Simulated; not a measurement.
The compound is Te2Mo (space group P4_2/mnm, No. 136), taken as the geometry relaxed with DFT, PBEsol, plane waves, PAW; the starting structure was generated, so it need not be a known form of this composition.

Space group P4_2/mnm (No. 136). a = 6.661 Å, b = 6.661 Å, c = 3.457 Å, α = 90.00°, β = 90.00°, γ = 90.00°
```
atom  site  symmetry       x       y       z
  Mo    2a      m.mm  0.0000  0.0000  0.0000
  Te    4f      m.2m  0.2822  0.2822  0.0000
```

Describe how the polyhedra about Mo are linked (bonds: Mo–Te below 3 Å).

Mo: MoTe6 octahedron, sharing corners with eight neighbours and edges with two neighbours.

They form a three-dimensional framework of corner- and edge-sharing octahedra.

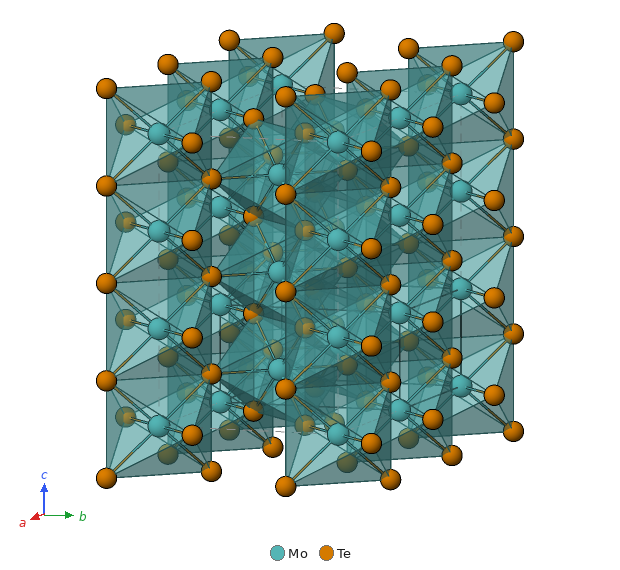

Polyhedra are drawn about Mo (bonds: Mo–Te below 3 Å); other atoms are plain spheres.

Run time: the PBEsol relaxation behind this (6 atoms in its input) needed 47 s of wall time on 2 threads of AMD EPYC 7R13 (Zen 3), with a peak memory of 0.67 GiB. The host was shared, so the time is rough. The program was a development build.
